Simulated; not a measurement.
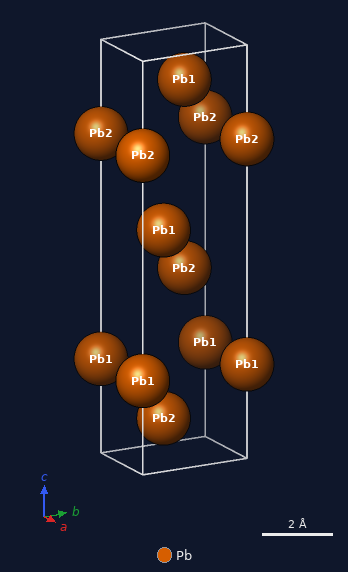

Starting structure of solid Pb (built on the grey arsenic (A7)_166 type) (coarse preliminary run). The picture is a spheres-only view of the conventional cell (3 times the calculation's cell), seen slightly off an axis. Lengths and directions refer to the drawn axes.

Case: grey arsenic (A7) type (R-3m, No. 166).

The calculation used an electronic-structure code, DFT PBEsol, scalar-relativistic, plane waves, PAW.

Input
```yaml
crystal:
  lattice:
    - [2.1619963628, 1.2482291821, 4.0091630465]
    - [-2.1619963628, 1.2482291821, 4.0091630465]
    - [0.0, -2.4964583641, 4.0091630465]
  atoms:
    - { symbol: Pb, position: [0.22754, 0.22754, 0.22754] }
    - { symbol: Pb, position: [0.77246, 0.77246, 0.77246] }
basis:
  ecutwfc: 420
kpoints:
  mp_grid: { grid: [6, 6, 6] }
hamiltonian:
  xc: pbesol
scf:
  occupations: { method: gaussian, width: 0.1 }
  lower_state_search: "off"
output:
  forces: true
  stress: true
  eigenvalues: true
relax:
  adjacent_minimum: "off"
  f_tol: 0.04
  max_steps: 70
  cell: { stress_tol: 0.4 }
```

Where does the relaxation end?

Answer. After 3 accepted moves (4 points after the start) the energy has fallen by 210 meV per atom. Largest force component: 1.5 eV/Å at the start, 0.003 eV/Å at the end. The pressure goes from 3.53 to 0.03 GPa. At 1 point the geometry stayed and the basis and grid were re-selected for the new cell (energy shift of less than 0.05 meV per atom at most each time). The largest moves relative to the cell, 0.27 Å, are those of Pb1 and Pb2. Pb1 goes along +c. The volume changes by −0.9 %, with a = b 4.324 → 4.310 Å (−0.3 %), c 12.027 → 12.003 Å (−0.2 %). Some distances before and after: Pb1–Pb2 3.565 → 3.192 Å, Pb1–Pb2 (another image) 2.894 → 3.193 Å. Bond angles that change, for instance: Pb2–Pb1–Pb2 96.7° → 84.9°. The space group stays R-3m (No. 166). The run took of the order of 9 core-seconds on a shared host.

Step by step:

| step | E − E(0), meV/atom | largest force component, eV/Å | pressure, GPa | volume, Å³/atom | note |
| --- | --- | --- | --- | --- | --- |
| 0 | 0.00 | 1.5386 | 3.53 | 32.458 |  |
| 1 | -191.18 | 0.4148 | -0.92 | 33.171 |  |
| 2 | -205.14 | 0.2457 | 0.76 | 31.705 |  |
| 3 | -210.43 | 0.0030 | 0.03 | 32.180 |  |
| 4 | -210.39 | 0.0030 | 0.03 | 32.180 | same geometry, new basis |

Final geometry:

```
Pb
1.0
     2.15487    1.24412    4.00106
    -2.15487    1.24412    4.00106
     0.00000   -2.48823    4.00106
Pb
2
Direct
  0.25004 0.25004 0.25004
  0.74996 0.74996 0.74996
```

The end point in the same view:

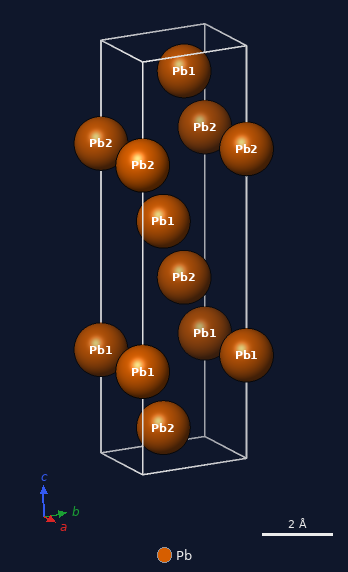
